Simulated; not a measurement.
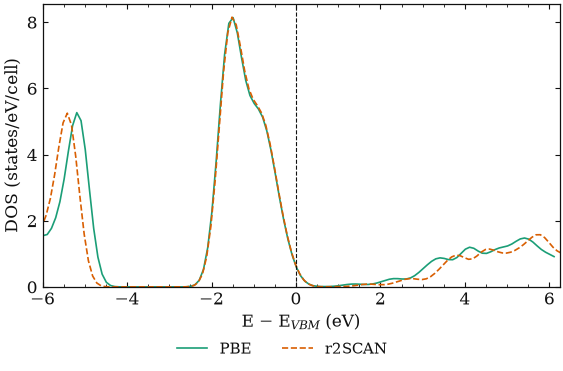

Total densities of states of zincblende CuCl, space group F-43m, 2 atoms in the primitive cell, relaxed with r2SCAN (cubic a = 5.358 Å), by two methods on the same cell. The DOS curves are built from the levels of the k mesh with Gaussians 0.55 eV wide, which also blur the band edges; ripples of that width can come from the mesh. Each is counted from its own valence-band top.

### What changes from one method to the other?

PBE gives a gap of 0.60 eV and r2SCAN gives a gap of 0.97 eV.

Settings. PBE: built-in PAW set, no spin polarisation, no spin-orbit coupling, 8×8×8 k mesh, 420 eV cutoff, Fermi-Dirac smearing of 0.02 eV. r2SCAN: built-in PAW set, no spin polarisation, no spin-orbit coupling, 8×8×8 k mesh, 500 eV cutoff, fixed occupations.

Gaps are the smallest over all k points computed. LDA, GGA and most meta-GGA functionals understate gaps. r2SCAN: the PAW data sets were made with another functional.

Wall time of the runs with 2 atoms in the input: PBE band structure, 3.1 s; r2SCAN single point, 4.2 s. They ran on 2 threads of Arm Neoverse V1. This isn't a like-for-like benchmark. The hosts were shared, and the program was a development build.
